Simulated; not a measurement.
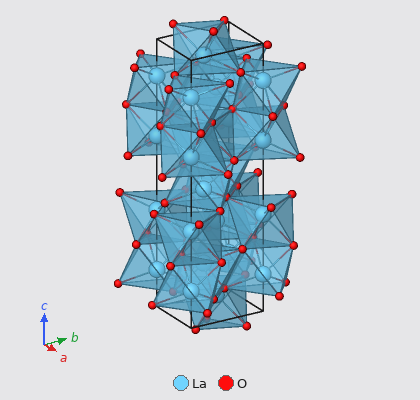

La2O3, space group R-3c (No. 167), a = 6.257 Å, b = 6.257 Å, c = 15.806 Å, α = 90.00°, β = 90.00°, γ = 120.00°. Source: the end point of a relaxation with DFT, PBE, plane waves, PAW; the starting structure was generated, so it need not be a known form of this composition. Forms under 0.4 % of the area are left out.

Q: Which faces does the BFDH rule predict for this crystal?

A: The forms computed, by share of the surface:

| form | faces | d (Å) | share of area (%) |
| --- | --- | --- | --- |
| {012} | 6 | 4.469 | 97.2 |
| {104} | 6 | 3.193 | 2.8 |

The crystal is roughly equant (blocky). Widths along a, b and c stand as 1.00 : 1.00 : 1.24.

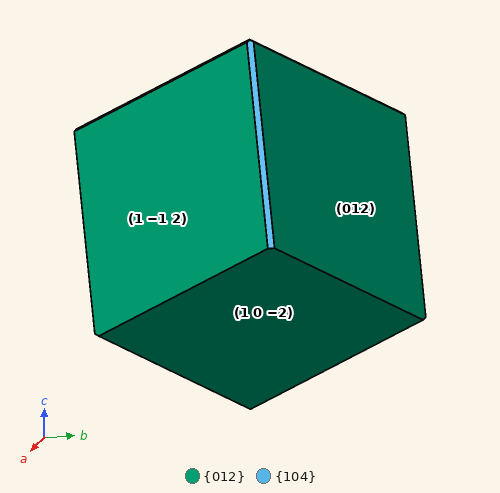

The computed shape, faces indexed. The rule is geometric and ignores bonding and growth conditions.

Cost: the PBE relaxation behind this (10 atoms in its input) took 33 s of wall time on 2 threads of AMD EPYC 7R13 (Zen 3), with a peak memory of 0.84 GiB. The host was shared, and the program was a development build.
